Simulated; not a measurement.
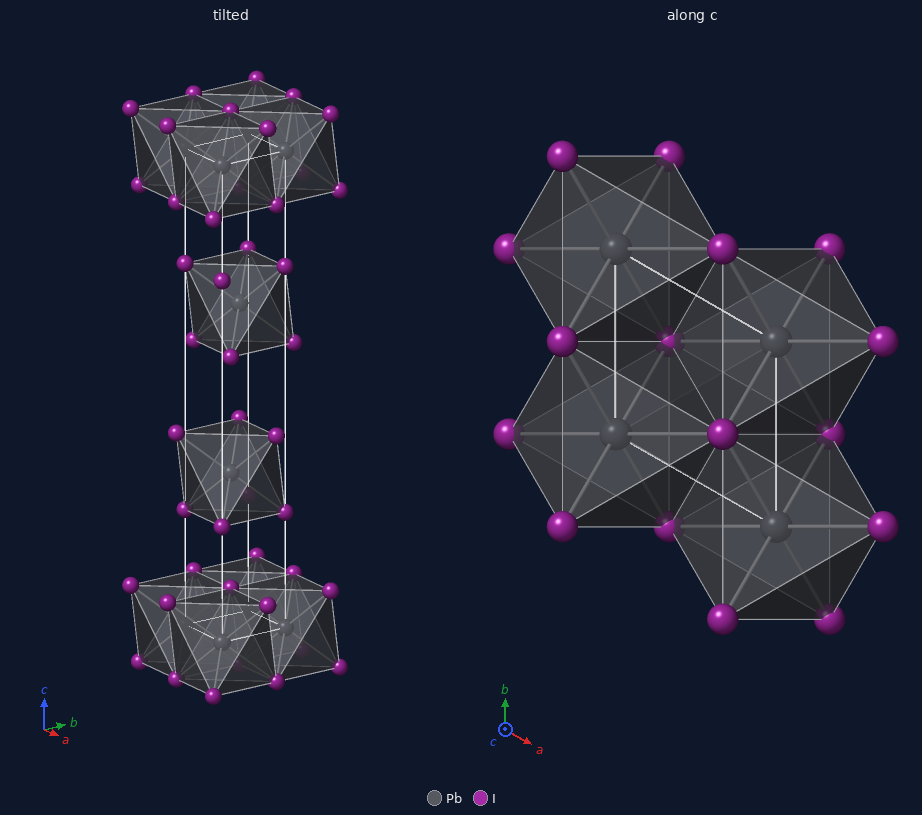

Crystal structure, polyhedral style, seen slightly off an axis and along the c axis. The wireframe shows the conventional unit cell. Some neighbours outside the box are added.

PbI$_{2}$, cadmium chloride (CdCl₂) type, space group R-3m (No. 166), a = 4.430 Å, b = 4.430 Å, c = 21.244 Å, α = 90.00°, β = 90.00°, γ = 120.00°. It goes back to a structure type filled with these elements by a generator (whether the compound takes this form wasn't checked). The cell was then strained or its atoms displaced on purpose. An electronic-structure calculation with the program was run on it.

This one geometry was computed with an electronic-structure code (DFT, plane waves, PAW) at three levels of theory: r2SCAN, PBE and HSE06.

How does the band gap change with the level of theory?

Answer. PBE: a gap of 2.18 eV, direct; r2SCAN: a gap of 2.60 eV, direct; HSE06: a gap of 2.86 eV, direct.

Collect the results in a table.

Answer.
| level | cutoff (eV) | k-mesh of the run's cell | gap (eV) | pressure (GPa) |
| --- | --- | --- | --- | --- |
| r2SCAN | 500 | 6×6×6 | 2.60 | 1.9 |
| PBE | 420 | 6×6×6 | 2.18 | 2.4 |
| HSE06 | 420 | 4×4×4 | 2.86 | 1.8 |

Gaps are taken on the k-mesh or band path of each run.

Wall time of the runs with 3 atoms in the input: PBE single point, 1.9 s; r2SCAN single point, 4.5 s; HSE06 single point, 65 s. They ran on 4 threads of Arm Neoverse V2. Each time covers all that its run computed. The hosts were shared with other jobs. The program was a development build.
